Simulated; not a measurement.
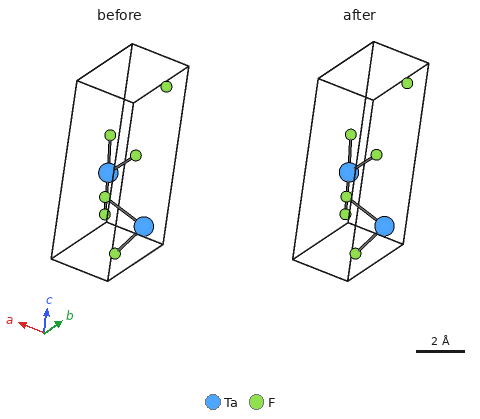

The structure of solid TaF3 (a generated structure, set up in P1) (coarse preliminary run) before (left) and after (right) a relaxation, at one scale.

Style: ball-and-stick. Shown: the cell of the calculation, from a free direction.

The calculation used DFT PBE, scalar-relativistic, plane waves, PAW. (plane-wave cutoff 420 eV; k-point mesh 6 × 4 × 2; occupations gaussian; smearing width 0.1 eV; no spin polarisation; cell and atoms relaxed; force threshold 0.04 eV/Å; at most 70 steps)

### What changed between the two?

The atom that moves furthest relative to the cell is an F atom (0.050 Å along [0 3 2]). Largest moves by element: F 0.050 Å, Ta 0.025 Å. The volume changes by −1.1 %, with a 2.916 → 2.839 Å (−2.6 %), b 4.117 → 4.128 Å (+0.3 %), c 9.785 → 9.913 Å (+1.3 %), β 97.8° → 97.7°. Some distances before and after: Ta–Ta 2.916 → 2.839 Å, F–Ta 2.004 → 2.019 Å, F–Ta 2.156 → 2.142 Å, F–Ta 1.850 → 1.863 Å. Among the angles between lasting bonds that change: Ta–F–Ta 85.2° → 83.1°. The space group stays P1 (No. 1). After 2 accepted moves (4 points after the start) the energy has fallen by 6.1 meV per atom. Largest force component: 0.35 eV/Å at the start, 0.029 eV/Å at the end. Pressure: −0.46 GPa at the start and 0.00 GPa at the end. The line search rejected the trial step at point 1 of the run, counted from 0. The SCF was repeated once at an unchanged geometry on a basis and grid sized afresh for the cell, which shifted the energy by 0.3 meV per atom at most.

Limits of the set-up: the k-point mesh may be coarse for a cell with partly filled bands.

Time and hardware: the PBE cell relaxation behind this (8 atoms in its input) took 27 s of wall time on one thread of Intel Xeon 6975P-C (Granite Rapids), with a peak memory of 0.41 GiB. Command: `dft run input.yaml --threads 1 --pin off --max-ram 2560MiB --backend cpu --events-out ev --progress --plain --runs-dir out`. The host was shared, so the time is rough. The program was a development build.
